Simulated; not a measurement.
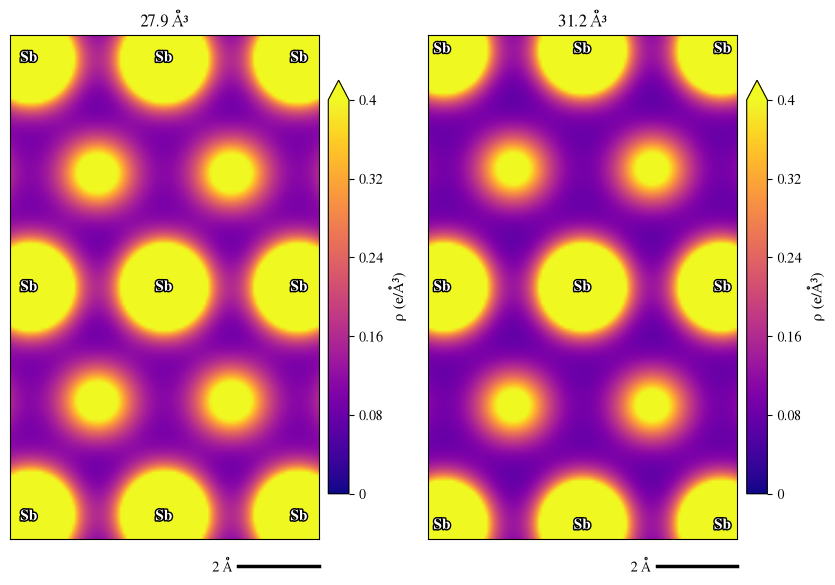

Sb. The valence charge density (pseudo) of cells scaled evenly to different volumes (given per atom above each panel), on the (100) plane of each (indices in the axes of the cell below), at one length scale and on one colour scale.

A generated structure, not necessarily the stable one.

All numbers below come from DFT, revPBE, plane waves (420 eV) with PAW, scalar-relativistic.

The largest cell:

```
Sb
1.0
     3.48941    0.00000    0.00000
    -1.74470    3.02191    0.00000
     0.00000    0.00000   11.84696
Sb
4
Direct
  0.00000 0.00000 0.00000
  0.00000 0.00000 0.50000
  0.33333 0.66667 0.25000
  0.66667 0.33333 0.75000
```

| volume (Å³/atom) | Sb–Sb contact in the plane (Å) | ρ at its midpoint (e/Å³) | 
| --- | --- | --- |
| 27.88 | 3.360 | 0.161 | 
| 29.00 | 3.404 | ? | 
| 31.23 | 3.489 | 0.133 | 

**What values belong in the row with question marks?**

Over the known rows ln ρ falls by 1.48 per Å of Sb–Sb distance (the line through the two), which gives 0.151 e/Å³ at 3.404 Å; the calculation gives 0.151 e/Å³.

Cost: 3 timed runs behind this (inputs of 4 atoms) took 6.2 to 9.4 s of wall time each, on 2 threads (processor not recorded). The program was a development build.
